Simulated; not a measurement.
The calculation's input:

```
crystal:
  lattice:
    - [5.0692522205, 0.0615707906, 0.0615707906]
    - [0.0615707906, 5.0692522205, 0.0615707906]
    - [0.0615707906, 0.0615707906, 5.0692522205]
  atoms:
    - { symbol: Hf, position: [-0.0042228, -0.0042228, -0.0042228] }
    - { symbol: Hf, position: [0.995783, 0.495779, 0.495784] }
    - { symbol: Hf, position: [0.495784, 0.995783, 0.495779] }
    - { symbol: Hf, position: [0.495779, 0.495784, 0.995783] }
    - { symbol: O, position: [0.27275, 0.27275, 0.27275] }
    - { symbol: O, position: [0.225431, 0.225432, 0.766138] }
    - { symbol: O, position: [0.225432, 0.766138, 0.225431] }
    - { symbol: O, position: [0.27274, 0.718828, 0.718827] }
    - { symbol: O, position: [0.766138, 0.225431, 0.225432] }
    - { symbol: O, position: [0.718827, 0.27274, 0.718828] }
    - { symbol: O, position: [0.718828, 0.718827, 0.27274] }
    - { symbol: O, position: [0.766134, 0.766134, 0.766134] }
scf:
  occupations: { method: fixed }
output:
  forces: true
  stress: true
  eigenvalues: true
  polarization: {}
  write_density: true
  write_potential: true
  elf: true
  volumetric_format: npy
hamiltonian:
  xc: pbesol
basis:
  ecutwfc: 560
kpoints:
  mp_grid: { grid: [4, 4, 4] }
relax:
  f_tol: 0.004
  max_steps: 80
```

Run with:

```sh
dft run input.yaml --threads 4 --pin off --max-ram 8192MiB --backend cpu --events-out ev --progress --plain --runs-dir out
```

Below, planes, directions and counts refer to the conventional cell (a = 7.08 Å, b = 7.08 Å, c = 8.99 Å, α = 90.00°, β = 90.00°, γ = 120.00°).

The fields are those of the relaxed geometry.

Space group R3m; a generated structure, not necessarily the stable one.

Computed with an electronic-structure code, DFT PBEsol, scalar-relativistic, plane waves, PAW.

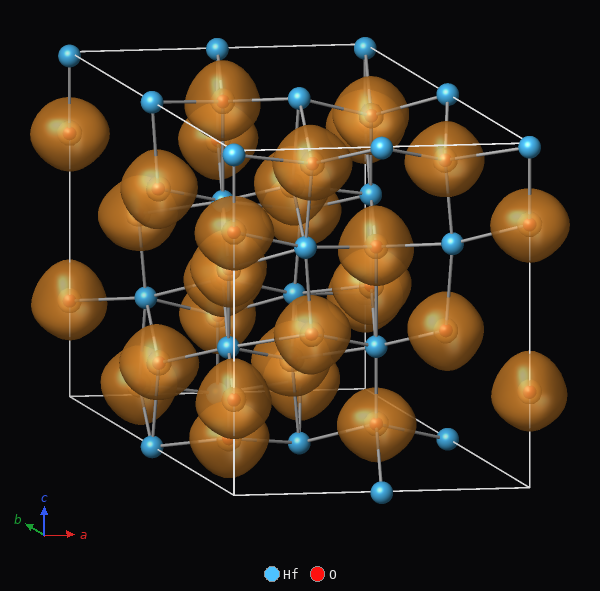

HfO₂. Isosurface of the ELF at 0.6 (orange), seen at an oblique angle. Only the valence region is drawn (cores and ρ < 0.01 e/Å³ removed). Sticks mark near contacts.

Core electrons are frozen (PAW), and the valence fields are smoothed inside the atomic spheres.

### What do the ELF domains correspond to?

At this value the surface marks out 24 regions wrapped around O (the valence shell of each), counted in one cell of 36 atoms. Any copies at cell faces, edges or corners count once.

Values along some short contacts:
Hf–O (2.02 Å): the ELF peaks at about 0.85 in the valence shell of O, 0.6 Å from its nucleus, and drops to about 0.20 between the two atoms (no shared electron pair shows on this line). Hf–O (2.09 Å): the ELF peaks at about 0.85 in the valence shell of O, 0.6 Å from its nucleus, and drops to about 0.20 between the two atoms; no localised pair shows between them.

Timing: the PBEsol relaxation behind this (12 atoms in its input) needed 1.9 min (wall time) on 4 threads of Arm Neoverse N1, with a peak memory of 0.91 GiB. The host was shared, so the time is rough. The program was a development build.
